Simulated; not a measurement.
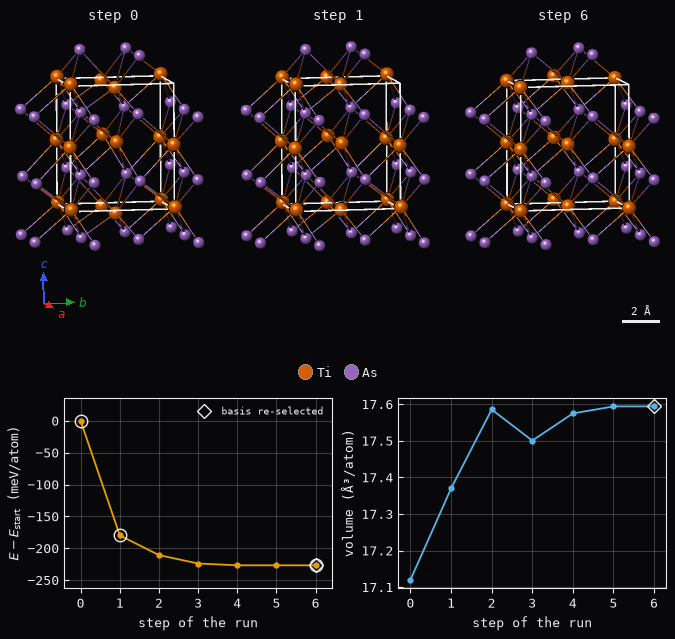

Frames of a relaxation of a crystal of TiAs (built on the tungsten carbide_187 type) (coarse preliminary run), marked on the history of the run. A ball-and-stick model of the cell of the calculation, seen slightly off an axis.

Computed with DFT PBE, scalar-relativistic, plane waves, PAW. Settings: plane-wave cutoff 420 eV; k-point mesh 8 × 4 × 4; occupations gaussian; smearing width 0.1 eV; no spin polarisation; cell and atoms relaxed; force threshold 0.015 eV/Å; at most 120 steps.

> Describe the path.

The largest move relative to the cell is that of a Ti atom, 0.39 Å along [2 0 3]. Largest moves by element: Ti 0.39 Å, As 0.15 Å. Cell: a 3.468 → 3.467 Å (0.0 %), b 5.771 → 6.024 Å (+4.4 %), c 6.845 → 6.739 Å (−1.6 %), β 91.5° → 90.0°, γ 90.3° → 90.0°. Volume +2.8 %. Near-neighbour distances that change, for instance: As–Ti 2.138 → 2.619 Å, Ti–Ti 2.954 → 3.369 Å, As–Ti 2.347 → 2.619 Å, As–Ti 2.884 → 2.619 Å. Among the angles between lasting bonds that change: Ti–As–Ti 97.8° → 82.9°, As–Ti–As 97.8° → 82.9°, Ti–As–Ti 92.0° → 80.1°. The space group (tolerance 0.01 Å) goes from P1 (No. 1) to Amm2 (No. 38). The energy falls by 227 meV per atom in 5 accepted moves (6 points after the start). The largest force component goes from 6 to 0.00062 eV/Å. Pressure: 8.00 GPa at the start and 0.01 GPa at the end. At 1 point the geometry stayed and the basis and grid were re-selected for the new cell (energy shift of 0.1 meV per atom at most each time). Energy changes below include the shifts from bases selected anew. From step 0 to 1: a Ti atom moves most (0.20 Å), volume +1.5 %, energy −180 meV per atom. From step 1 to 6: a Ti atom moves most (0.20 Å), volume +1.3 %, energy −47.0 meV per atom.

Run time: the PBE cell relaxation behind this (8 atoms in its input) needed 9.6 min of wall time on one thread of Arm Neoverse V1, with a peak memory of 0.74 GiB. Command: `dft run input.yaml --threads 1 --pin off --max-ram 2560MiB --backend cpu --events-out ev --progress --plain --runs-dir out`. The host was shared with other jobs. The program was a development build.
